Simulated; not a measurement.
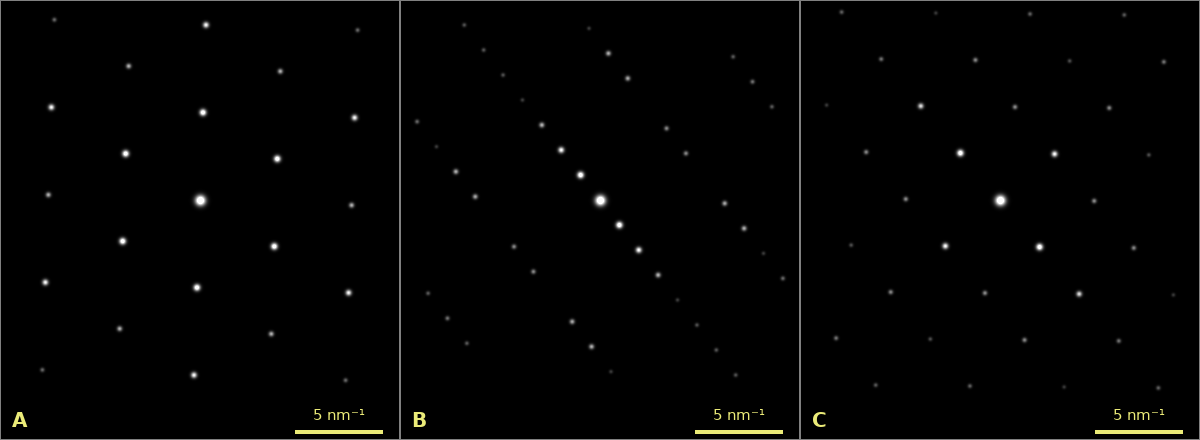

Kinematic electron diffraction patterns (120 kV, B = 0.5 Å², same scale, each along a low-index zone) of three structures of composition BH3, each relaxed at zero pressure with the program, DFT PBE, scalar-relativistic, plane waves, PAW.

The structures (standard cells):
1. P6_3/mmc (No. 194), a = 6.348 Å, c = 1.879 Å (hexagonal axes), 8 atoms; generated start, possibly hypothetical
2. Pm-3m (No. 221), a = 2.808 Å, 4 atoms; generated start, possibly hypothetical
3. P6/mmm (No. 191), a = 2.811 Å, c = 2.831 Å (hexagonal axes), 4 atoms; generated start, possibly hypothetical

Question: Which pattern belongs to which structure, and along which zone?

Answer: A is structure 2 along [111] or an equivalent direction: hexagonal net of -1 1 0 at d = 1.99 Å and -1 0 1 at d = 1.99 Å, 60.0° apart. B is structure 1 along [101] or an equivalent direction: centred rectangular net of 0 1 0 at d = 5.50 Å and 1 0 -1 at d = 1.78 Å, 80.7° apart (some points of this net are extinct or too weak to see). C is structure 3 along [100] or an equivalent direction: rectangular net of 0 0 1 at d = 2.83 Å and 0 1 0 at d = 2.43 Å, 90.0° apart.

Question: Rank the structures by their computed energy.

Answer: Structure 2 (Pm-3m, 5.54 Å³ an atom) is the lowest of these; structure 1 (P6_3/mmc, 8.20 Å³ an atom) lies about 250 meV an atom higher; structure 3 (P6/mmm, 4.84 Å³ an atom) lies about 380 meV an atom higher. These are static energies at 0 K; other structures, not shown, may lie lower still.

Cost: 3 timed runs behind this (PBE cell relaxation; inputs of 4 to 8 atoms) needed 4.2 to 20 s of wall time each, on one thread of Intel Xeon 6975P-C (Granite Rapids). Launch command: `dft run input.yaml --threads 1 --pin off --max-ram 2560MiB --backend cpu --events-out ev --progress --plain --runs-dir out`. The hosts were shared, and the program was a development build.
